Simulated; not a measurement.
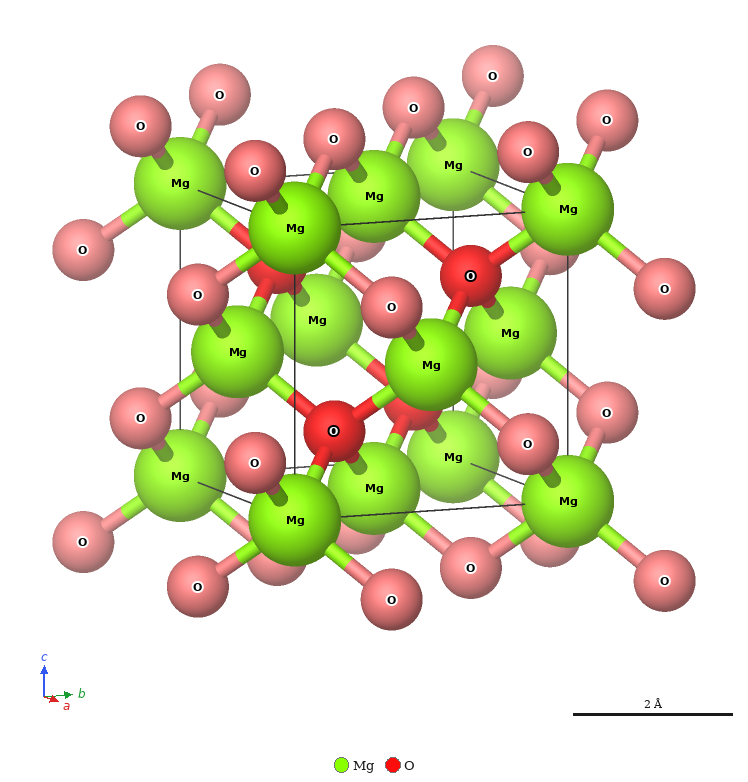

The input geometry (ball-and-stick view of the cell 4 times as large as that of the calculation, set on its symmetry axes, seen slightly off an axis; neighbours outside the cell are drawn fainter). An atom can appear more than once, as a periodic image. Near neighbours in the periodic cell (some may lie outside the picture): Mg has 4 O at 1.62 Å; O has 4 Mg at 1.62 Å.

Band-structure calculation of MgO

System: MgO (2 atoms in the cell).
Method: DFT, r2SCAN, PAW with the program's default frozen-core files, scalar-relativistic, no spin polarisation.

Its volume is 0.55 times that of the source entry. It belongs to a series of runs on one base structure; here: volume scaled by 0.55, PAW files.

### Input file
```yaml
crystal:
  lattice:
    - [0.0, 1.8699114102, 1.8699114102]
    - [1.8699114102, 0.0, 1.8699114102]
    - [1.8699114102, 1.8699114102, 0.0]
  atoms:
    - { symbol: Mg, position: [0.0, 0.0, 0.0] }
    - { symbol: O, position: [0.25, 0.25, 0.25] }
kpoints:
  mp_grid: { grid: [16, 16, 16] }
  band_path:
    path:
      - [0.0, 0.0, 0.0]
      - [-0.5, -0.5, 0.0]
      - [-0.375, -0.375, 0.25]
      - [-0.375, 0.0, 0.375]
      - [0.0, 0.0, 0.0]
      - [0.0, 0.0, 0.5]
      - [-0.5, -0.25, 0.25]
      - [-0.5, -0.5, 0.0]
    npoints: 8
scf:
  occupations: { method: fermi_dirac, width: 0.1 }
hamiltonian:
  xc: r2scan
  pseudopotentials: { kind: paw }
output:
  forces: true
  stress: true
  eigenvalues: true
  populations: true
  dos: { projected: true, de: 0.2, e_range: [-14, 8] }
  write_density: true
  write_potential: true
  elf: true
  volumetric_format: npy
```

Hardware: 1 thread of Arm Neoverse V1, 112 GiB of memory available, shared host.

Launch command:
```bash
dft run input.yaml --threads 1 --pin off --max-ram 2048MiB --backend cpu --events-out ev --progress --plain --runs-dir out
```

### The program's output
```
Engine: dft, aarch64-unknown-linux-gnu
Pseudopotentials: kind: paw
Pseudopotential: Mg, paw, valence charge 10, recommended cutoff 500 eV (meta_gga), Mg.paw
Pseudopotential: O, paw, valence charge 6, recommended cutoff 500 eV (meta_gga), O.paw
Functional definition: r2SCAN
  parameter k0 = 0.174
  parameter k1 = 0.065
  parameter a1 = 4.9479
  exchange = r2scan_x(k0 = k0, k1 = k1, a1 = a1)
  correlation = r2scan_c
Crystal: 2 atoms, lattice volume = 13.077 Å³
Basis set: ecut = 500 eV, 331 PW (Γ), exchange–correlation on 80×80×80 points (64 copies of the dense FFT grid, shifted against one another)
Bands: 12, of which v1, the nominal top of the filled ones, is band 8 counted from 1 (7 counted from 0)
Symmetry: 24 space group operations
Space group: F-43m (ITA 216), of the structure as read, at distance tolerance 2.4e-5 Å
k-points: 145 of 4096 (time reversal used)
Non-local potential: Mg, projectors of the file, l = 0: 3, l = 1: 2, l = 2: 1
Non-local potential: O, projectors of the file, l = 0: 2, l = 1: 2, l = 2: 1
PAW form: soft (Blöchl's): semilocal exchange-correlation on the pseudo side does not see the compensation charge
PAW frozen core: Mg, regenerated for the run's functional (the file was generated under x = pbe(κ = 0.804, μ = 0.2195149727645171), c = pbe(β = 0.06672455060314922))
PAW frozen core: O, regenerated for the run's functional (the file was generated under x = pbe(κ = 0.804, μ = 0.2195149727645171), c = pbe(β = 0.06672455060314922))
PAW one-centre angular grid: Mg, 302 points (default); XC on 224 Gauss nodes
PAW one-centre angular grid: O, 302 points (default); XC on 160 Gauss nodes
Initial density: superposition of atomic densities (neutral atoms: chi_scale 0, normalization atom), corrected by the library's trained network
Initial wavefunctions: pseudopotential atomic-orbital guess
Functional: x = r2scan, c = r2scan; τ floored in thin density (d = 2e-4 eV/Å³)
SCF iter   1: F=—  HF=-2492.933971 eV  |F-HF|=—  |Δ(HF+E_count)|=         —  Δρ=1.92e-2  dr2=2.18e-2  dr2_τ=2.51e-1  ethr=1.77e-3  ⟨swp⟩=5.1  Hψ=10619  notcnv=0
preconditioner: auto → none  [insulator: Δε(μ)=8.205 eV  Ē_g=38.112 eV  σ=0.100 eV  W_gap=1.00  n_scr=0 (ndim 8)  ℏωp=38.4 eV  f_vac=0.000  D(μ)=0.00/eV (n_scr^D=0)  ε∞_Penn≈2.0]
SCF iter   2: F=—  HF=-2493.028763 eV  |F-HF|=—  |Δ(HF+E_count)|=   9.48e-2  Δρ=7.37e-3  dr2=4.87e-3  dr2_τ=6.15e-4  ethr=1.36e-4  ⟨swp⟩=2.0  Hψ=4639  notcnv=0
SCF iter   3: F=—  HF=-2493.026318 eV  |F-HF|=—  |Δ(HF+E_count)|=   2.44e-3  Δρ=3.35e-3  dr2=4.59e-4  dr2_τ=1.27e-4  ethr=3.05e-5  ⟨swp⟩=2.8  Hψ=2699  notcnv=0
SCF iter   4: F=—  HF=-2493.026010 eV  |F-HF|=—  |Δ(HF+E_count)|=   3.08e-4  Δρ=7.71e-4  dr2=2.58e-5  dr2_τ=4.56e-6  ethr=2.87e-6  ⟨swp⟩=3.0  Hψ=2790  notcnv=0
SCF iter   5: F=—  HF=-2493.026007 eV  |F-HF|=—  |Δ(HF+E_count)|=   3.32e-6  Δρ=1.04e-4  dr2=5.05e-7  dr2_τ=5.60e-8  ethr=1.61e-7  ⟨swp⟩=3.0  Hψ=2899  notcnv=0
SCF iter   6: F=-2493.026008 eV  HF=-2493.026008 eV  |F-HF|=6.57e-9  |Δ(HF+E_count)|=   6.48e-7  Δρ=8.43e-6  dr2=3.44e-9  dr2_τ=6.28e-10  ethr=6.25e-10  ⟨swp⟩=10.1  Hψ=12413  notcnv=0
SCF 1 converged in 6 iterations: F = -2493.026008 eV  dr2 = 3.44e-9
  Residual-converged pass: ⟨swp⟩=1.0  Hψ=2320  notcnv=0  max |occ|·‖R‖ = 7.0e-9 eV (tolerance 1.0e-8 eV)  dr2=3.44e-9  dr2_τ=6.28e-10  dr2_onsite=4.02e-9  max |Δocc| = 7.1e-29
  greatest PAW one-centre occupation: 1.000 electrons in one spin orbital (limit 2), on the Mg atom at site 0 (counted from 0), in its partial waves of l = 1
NSCF: frozen V_eff on 57 k-points
SCF converged after 6 iterations
Free energy (F): -2493.026008 eV
Harris-Foulkes:  -2493.026008 eV  (|F-HF|=6.57e-9)
Internal energy: -2493.026008 eV  (E = F + TS)
E sigma→0 (E₀):  -2493.026008 eV
Fermi energy:    16.097977 eV
--- Per-component energies (eV) ---
  E_band       = -223.509818
  E_kinetic    = 276.531616
  E_local      = -1507.465705  (includes V_loc(G=0)·N_el)
  E_nonlocal   = 146.155530
  E_hartree    = 538.981808
  E_xc         = -108.679597
  E_vxc        = -156.568168  (∫ρ·V_xc dr)
  E_paw        = -452.800681  (= ΣΔE_a)
  E_vpaw       = -69.863040  (= ΣTr[D̂ρ^β])
  E_aug_tail   = 0.001028  (compensation charges beyond the density's cutoff)
  E_vtau       = 9.735328  (kinetic-family band-sum trace: ∫τ·v_τ [+ j·A + Jᵃ·Aᵃ] dr)
  E_ewald      = -1385.691858
  E_core_change = -0.058149  (= ΣΔE_core)
  E_smearing   = -0.000000  (= −TS)
  E_closure    = -0.000000  (closes the sum)
  Σ components = -2493.026008   (vs F -2493.026008, Δ=0.00e0)
--- Forces (eV/Å), atoms counted from 1 ---
  atom   1  Mg     0.00000000    -0.00000000     0.00000000
  atom   2  O     -0.00000000     0.00000000    -0.00000000
  max |Σ_I F_I| component: 4.35e-16 eV/Å
--- Stress (GPa, compression-positive) ---
      247.546315       0.000000      -0.000000
        0.000000     247.546315       0.000000
       -0.000000       0.000000     247.546315
  P = ⅓ Tr σ = 247.5463 GPa (2475.463 kbar)
--- Band table (eV; the first three rows and the last of 145) ---
  k-point 0: bands = ["-60.2221", "-25.2190", "-25.2190", "-25.2190", "-7.4669", "11.6464", "11.6464", "11.6464", "20.7328", "37.1268", "37.1268", "37.1268"]
  k-point 1: bands = ["-60.2199", "-25.2393", "-25.2213", "-25.2213", "-7.3914", "11.3973", "11.6443", "11.6443", "20.9914", "36.5092", "36.7924", "36.7924"]
  k-point 2: bands = ["-60.2136", "-25.2966", "-25.2279", "-25.2279", "-7.1737", "10.7459", "11.6380", "11.6380", "21.6639", "35.1279", "35.8829", "35.8829"]
  k-point 144: bands = ["-60.1450", "-25.6361", "-25.4602", "-25.3826", "-4.5700", "8.4555", "9.6086", "10.3635", "22.1961", "28.6091", "33.8510", "37.4480"]
--- Löwdin populations: 2 sites ---
  site symbol       q [e]
     0     Mg      8.3738
     1      O      7.5187
  spilling = 0.006718 (of n_electrons = 16.000000)
```

### File dos.tsv
```
# E-E_F[eV]	g_bin_mean(E)[states/eV]	N(E)
# format = dft-dos/2
# fermi_ev = 16.097977
# fermi_mp_grid = 16 16 16
# fermi_mp_shift = 0 0 0
# g_bin_mean(E): the states in a bin one row spacing wide, centred on E, divided by that spacing. States that the method places at a single energy (under output.dos.method: tetrahedron, those of a tetrahedron whose four corners have one energy) are counted whole in the row whose bin holds that energy (on the edge of two bins, in the lower row). The sum of g_bin_mean over a run of rows, times the row spacing, is the number of states from half a spacing under the first of them to half a spacing over the last (a plain sum, not the trapezoid rule).
-14.000000	0.000000e0	1.000000e1
-13.800000	0.000000e0	1.000000e1
-13.600000	0.000000e0	1.000000e1
-13.400000	0.000000e0	1.000000e1
-13.200000	0.000000e0	1.000000e1
-13.000000	0.000000e0	1.000000e1
-12.800000	0.000000e0	1.000000e1
-12.600000	0.000000e0	1.000000e1
-12.400000	0.000000e0	1.000000e1
-12.200000	0.000000e0	1.000000e1
-12.000000	0.000000e0	1.000000e1
-11.800000	0.000000e0	1.000000e1
-11.600000	0.000000e0	1.000000e1
-11.400000	0.000000e0	1.000000e1
-11.200000	0.000000e0	1.000000e1
-11.000000	0.000000e0	1.000000e1
-10.800000	0.000000e0	1.000000e1
-10.600000	0.000000e0	1.000000e1
-10.400000	0.000000e0	1.000000e1
-10.200000	0.000000e0	1.000000e1
-10.000000	0.000000e0	1.000000e1
-9.800000	0.000000e0	1.000000e1
-9.600000	0.000000e0	1.000000e1
-9.400000	0.000000e0	1.000000e1
-9.200000	7.046919e-2	1.000065e1
-9.000000	2.636686e-1	1.003639e1
-8.800000	4.087192e-1	1.010414e1
-8.600000	7.093960e-1	1.020781e1
-8.400000	1.218078e0	1.039715e1
-8.200000	2.157180e0	1.074009e1
-8.000000	2.088184e0	1.119967e1
-7.800000	1.068161e0	1.151526e1
-7.600000	3.997805e-1	1.164092e1
-7.400000	2.884471e-1	1.170704e1
-7.200000	2.425370e-1	1.175971e1
-7.000000	1.957306e-1	1.180369e1
-6.800000	2.790586e-1	1.184233e1
-6.600000	7.057950e-1	1.193320e1
-6.400000	8.715461e-1	1.210733e1
-6.200000	8.812977e-1	1.227979e1
-6.000000	9.279735e-1	1.246155e1
-5.800000	9.682917e-1	1.265104e1
-5.600000	1.171981e0	1.285788e1
-5.400000	1.538084e0	1.312579e1
-5.200000	2.392382e0	1.349862e1
-5.000000	2.851520e0	1.404493e1
-4.800000	3.238724e0	1.465199e1
-4.600000	3.787106e0	1.536068e1
-4.400000	1.275889e0	1.599703e1
-4.200000	0.000000e0	1.600000e1
-4.000000	0.000000e0	1.600000e1
-3.800000	0.000000e0	1.600000e1
-3.600000	0.000000e0	1.600000e1
-3.400000	0.000000e0	1.600000e1
-3.200000	0.000000e0	1.600000e1
-3.000000	0.000000e0	1.600000e1
-2.800000	0.000000e0	1.600000e1
-2.600000	0.000000e0	1.600000e1
-2.400000	0.000000e0	1.600000e1
-2.200000	0.000000e0	1.600000e1
-2.000000	0.000000e0	1.600000e1
-1.800000	0.000000e0	1.600000e1
-1.600000	0.000000e0	1.600000e1
-1.400000	0.000000e0	1.600000e1
-1.200000	0.000000e0	1.600000e1
-1.000000	0.000000e0	1.600000e1
-0.800000	0.000000e0	1.600000e1
-0.600000	0.000000e0	1.600000e1
-0.400000	0.000000e0	1.600000e1
-0.200000	0.000000e0	1.600000e1
0.000000	0.000000e0	1.600000e1
0.200000	0.000000e0	1.600000e1
0.400000	0.000000e0	1.600000e1
0.600000	0.000000e0	1.600000e1
0.800000	0.000000e0	1.600000e1
1.000000	0.000000e0	1.600000e1
1.200000	0.000000e0	1.600000e1
1.400000	0.000000e0	1.600000e1
1.600000	0.000000e0	1.600000e1
1.800000	0.000000e0	1.600000e1
2.000000	0.000000e0	1.600000e1
2.200000	0.000000e0	1.600000e1
2.400000	0.000000e0	1.600000e1
2.600000	0.000000e0	1.600000e1
2.800000	0.000000e0	1.600000e1
3.000000	0.000000e0	1.600000e1
3.200000	0.000000e0	1.600000e1
3.400000	0.000000e0	1.600000e1
3.600000	0.000000e0	1.600000e1
3.800000	0.000000e0	1.600000e1
4.000000	7.645961e-3	1.600006e1
4.200000	5.363090e-2	1.600646e1
4.400000	7.817339e-2	1.601935e1
4.600000	1.057227e-1	1.603789e1
4.800000	1.333733e-1	1.606139e1
5.000000	1.669728e-1	1.609165e1
5.200000	1.996451e-1	1.612822e1
5.400000	2.345932e-1	1.617160e1
5.600000	2.729859e-1	1.622221e1
5.800000	3.180980e-1	1.628113e1
6.000000	3.803820e-1	1.635012e1
6.200000	4.795407e-1	1.643867e1
6.400000	4.867680e-1	1.653398e1
6.600000	5.118734e-1	1.663474e1
6.800000	5.640010e-1	1.674006e1
7.000000	6.119549e-1	1.686083e1
7.200000	6.035732e-1	1.698242e1
7.400000	5.765592e-1	1.709926e1
7.600000	5.790375e-1	1.721529e1
7.800000	5.675533e-1	1.732966e1
8.000000	5.474026e-1	1.744126e1
```

### File populations.tsv
```
# site	symbol	l	j	q
# orbitals = lowdin
# n_electrons = 16.000000
# spilling = 0.006718
0	Mg	0_2S	-	1.984611
0	Mg	0_3S	-	0.390963
0	Mg	1_2P	-	5.998184
1	O	0_2S	-	1.810367
1	O	1_2P	-	5.708381
```

### File v_z.tsv
```
# z_ang	v_es[eV]	v_tot[eV]
# format = dft-planar-average/11
# xc	r2scan
# density_cutoff_ev	2000
# datasets	Mg=:simpson_from_first_knot:soft:shift=0	O=:simpson_from_first_knot:soft:shift=0
# lattice	0.000000000	1.869911410	1.869911410
# lattice	1.869911410	0.000000000	1.869911410
# lattice	1.869911410	1.869911410	0.000000000
# sites	2
# site	12	0.000000000	0.000000000	0.000000000
# site	8	0.934955705	0.934955705	0.934955705
0.000000	-3.832638e0	-1.796079e1
0.132223	-4.968450e0	-2.000414e1
0.264445	-4.863852e0	-2.058415e1
0.396668	-3.731512e0	-1.970235e1
0.528891	-1.848559e0	-1.760702e1
0.661114	4.822311e-1	-1.487715e1
0.793336	2.946730e0	-1.199282e1
0.925559	5.365811e0	-9.147445e0
1.057782	7.638025e0	-6.289995e0
1.190004	9.735968e0	-3.316553e0
1.322227	1.163739e1	-4.404840e-1
1.454450	1.301355e1	2.046748e0
1.586672	1.322702e1	3.578943e0
1.718895	1.237084e1	3.606336e0
1.851118	1.089276e1	2.208426e0
1.983341	8.743590e0	-3.026208e-1
2.115563	6.080309e0	-3.717456e0
2.247786	3.256052e0	-7.671056e0
2.380009	7.212388e-1	-1.133856e1
2.512231	-1.686089e0	-1.479211e1
```

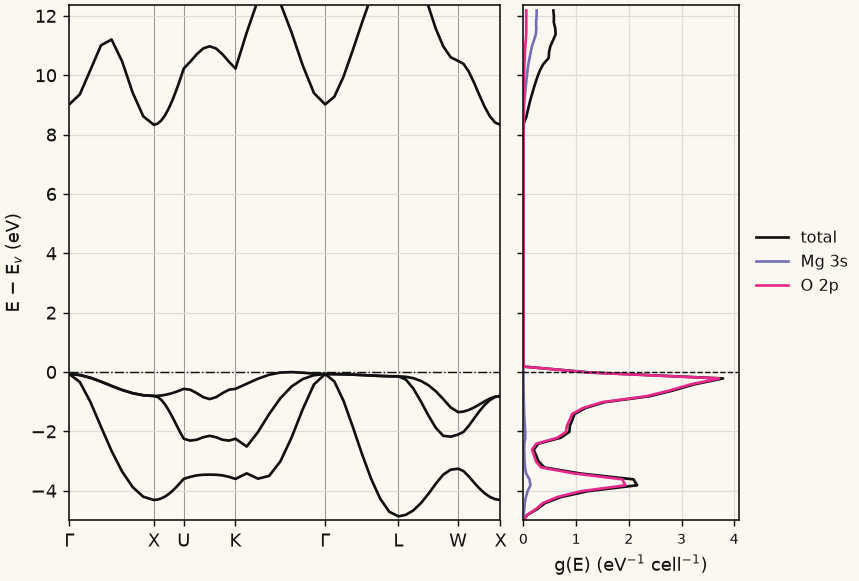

Band structure along Γ–X–U–K–Γ–L–W–X and density of states (projected on Löwdin-orthogonalised atomic shells), with energies from the valence-band top. There is a gap of 8.33 eV on this path, indirect, from between K and Γ to X.

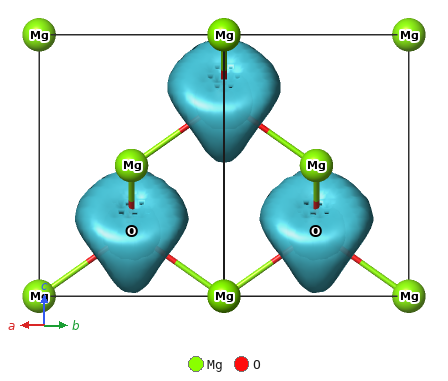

Isosurface of the electron localisation function at 0.75 (cyan), seen along [110]. Only the valence region is drawn (cores and ρ < 0.01 e/Å³ removed). Sticks mark near contacts. The outline is the cell set on symmetry axes. Along the contacts the grid gives the following. Mg–O (1.62 Å): the ELF is about 0.35 at the midpoint. The fields are those of the smooth PAW valence density.

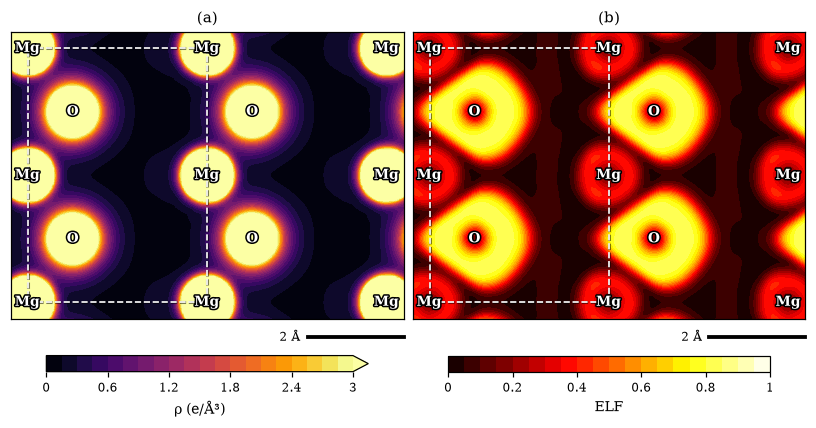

(a) valence pseudo-density; (b) ELF on the (110) plane of the conventional cell. Mg–O (1.62 Å): ρ is about 0.97 e/Å³ halfway; the ELF is about 0.35 at the midpoint. Away from the nuclei the density in this plane falls to 0.07 e/Å³ at its lowest.

### Key numbers

| quantity | value |
| --- | --- |
| outcome | converged |
| space group (tolerance 0.01 Å) | F-43m (216) |
| electrons treated | 16 |
| free energy | −2493.0260 eV |
| Fermi energy | 16.098 eV |
| gap on the k-point mesh | 8.34 eV |
| pressure | 247.55 GPa |
| largest force (length of the vector) | under 0.001 eV/Å |
| wall time | 8.9 s |
| peak memory | 0.32 GiB |

### Notes

The cell is under a pressure of 248 GPa at this level, so it is not at its volume of zero pressure.
